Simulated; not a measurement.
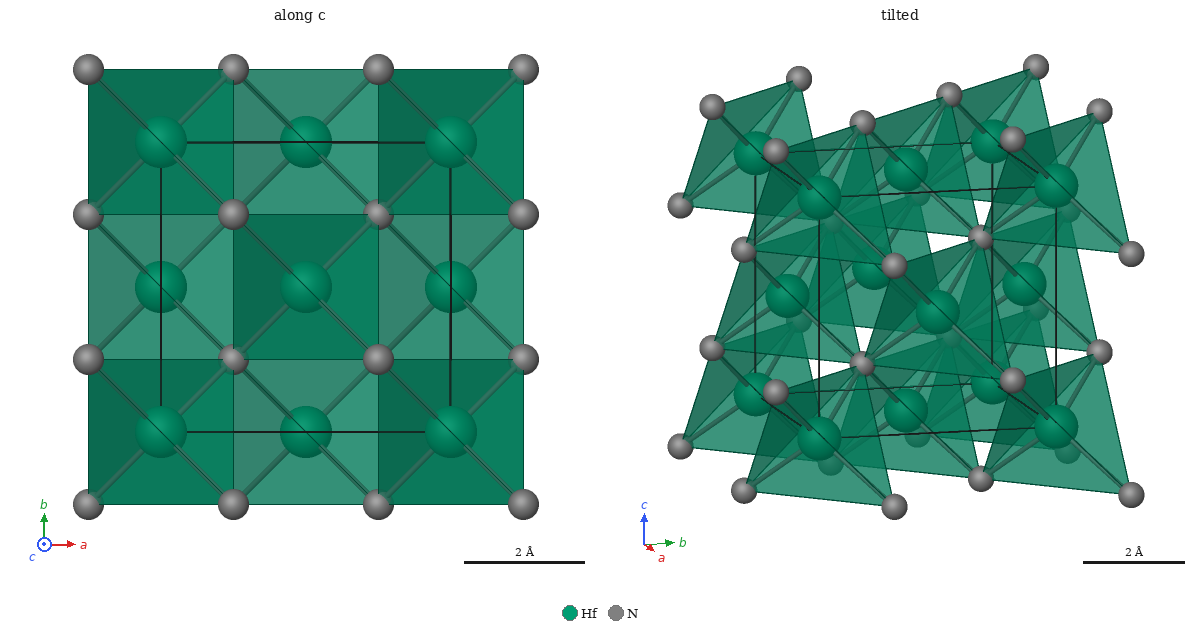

This polyhedral model is shown along the c axis and slightly off an axis. The edges of the conventional unit cell are marked. A few atoms beyond the faces are included.

HfN, space group F-43m (No. 216), a = 4.87 Å, b = 4.87 Å, c = 4.87 Å, α = 90.00°, β = 90.00°, γ = 90.00°.

The calculation: DFT PBEsol, scalar-relativistic, plane waves, PAW, with wavefunction cutoff 420 eV, k-points about 0.19 Å⁻¹ apart, Gaussian smearing of 0.05 eV, no spin polarisation.

### What does the calculation say: metal or gapped?

No gap: in this calculation bands cross the Fermi level.

### Would the cell expand or shrink if it could?

The computed pressure is 0.0 GPa, close to zero.

The initial geometry was a structure type filled with these elements by a generator (whether the compound takes this form wasn't checked). The cell was then set to another volume. It was run through an electronic-structure code as a DFT input.

Cost: the PBEsol single point behind this (2 atoms in its input) took 2.6 s of wall time on 4 threads of Intel Xeon at 2.5 GHz (Skylake/Cascade Lake), with a peak memory of 0.38 GiB. The host was shared, and the program was a development build.
